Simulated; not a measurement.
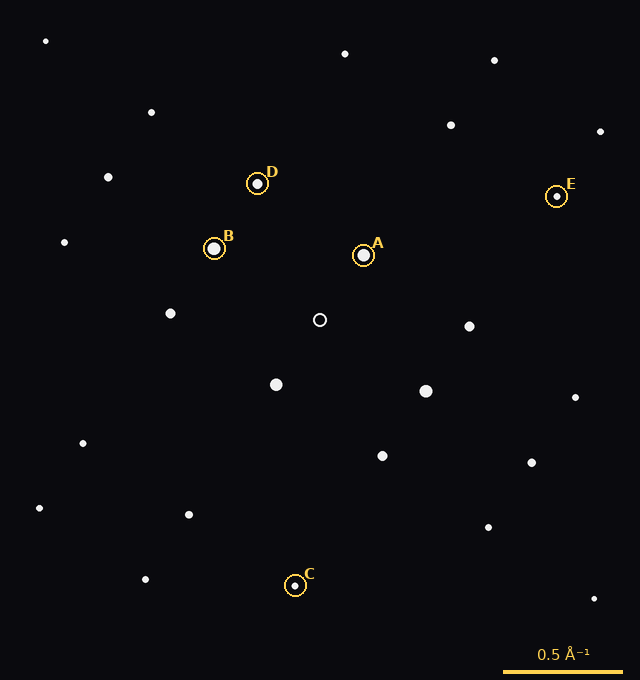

Computed electron diffraction pattern, 80 kV, single scattering only, B = 0.5 Å². The zone axis points towards the electron source and the pattern is seen from the source side.

Cu, space group Fd-3m (No. 227), a = 5.25 Å. Structure: the geometry relaxed with the program, DFT, r2SCAN, plane waves (500 eV) with PAW, scalar-relativistic; the starting structure was generated, so it need not be a known form of this composition.

Spot A is indexed -1 1 1 and spot B 0 -2 2.

> Give hkl for C, D, E.

C = −3A − B = 3 -1 -5 (d = 0.887 Å). D = A + B = -1 -1 3 (d = 1.583 Å). E = 3A − B = -3 5 1 (d = 0.887 Å).

> Which zone axis is this?

The cross product of A and B is parallel to [211]; every spot obeys hu + kv + lw = 0.

The r2SCAN relaxation behind this (2 atoms in its input) took 55 s of wall time on one thread of Intel Xeon Platinum 8259CL (Skylake/Cascade Lake). The host was shared with other jobs. The program was a development build.
